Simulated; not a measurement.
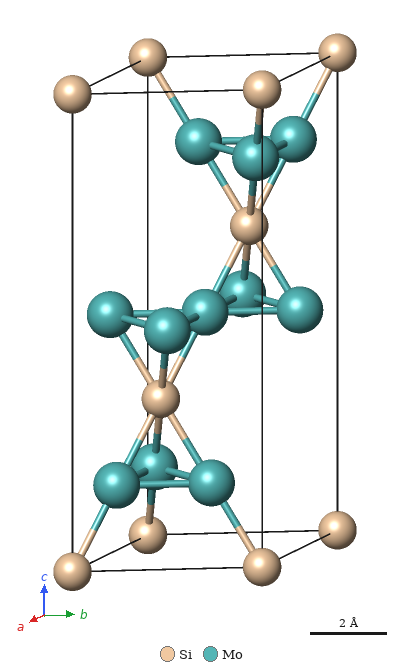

Ball-and-stick model, viewed slightly off an axis. The conventional unit cell is outlined; an atom on or near a face, edge or corner is repeated at each equivalent position. Cell: a = 5.05 Å, b = 5.05 Å, c = 12.91 Å, α = 90.00°, β = 90.00°, γ = 120.00°.

The structure was taken from a random cell made by a generator, so it need not be a real form of the compound. Earlier steps of the study, as a rule a relaxation of our own, may have changed the cell and positions, so they can lie some per cent off the listed ones. A calculation with the program used it as input.

Question: Summary of the structure:

Answer: The structure is one of SiMo$_{3}$. Symmetry: R-3m (No. 166), rhombohedral (trigonal R) lattice. Content of the cell: 3 Si, 9 Mo (Z = 3). The neighbours of Si are six Mo at about 2.6 Å. Mo bonds to four Mo and two Si (about 2.5 Å to Mo, 2.6 Å to Si). The bonds build a three-dimensional framework.

All computed values are from DFT PBE, scalar-relativistic, plane waves, PAW. Settings: cutoff 420 eV, k-points about 0.13 Å⁻¹ apart, Gaussian smearing of 0.1 eV, no spin polarisation.

Question: Metal or not?

Answer: No gap: in this calculation bands cross the Fermi level.

Question: Give the Bader charge of each element.

Answer: Si -0.45 e; Mo +0.15 e.

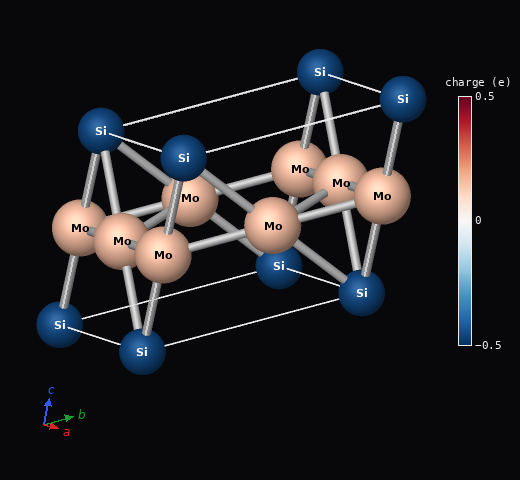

The atoms coloured by those charges. The run's cell of 4 atoms is drawn in a reduced setting, so axes and origin can differ from the first picture.

Question: Does this geometry sit at a stationary point of the energy?

Answer: Yes. All forces vanish to within 0.01 eV/Å. The pressure is 0.0 GPa, close to zero.

Time and hardware: the PBE single point behind this (4 atoms in its input) took 1.7 min of wall time on one thread of Arm Neoverse V1, with a peak memory of 0.88 GiB. Launch command: `dft run input.yaml --threads 1 --pin off --max-ram 2560MiB --backend cpu --events-out ev --progress --plain --runs-dir out`. The host was shared, and the program was a development build.
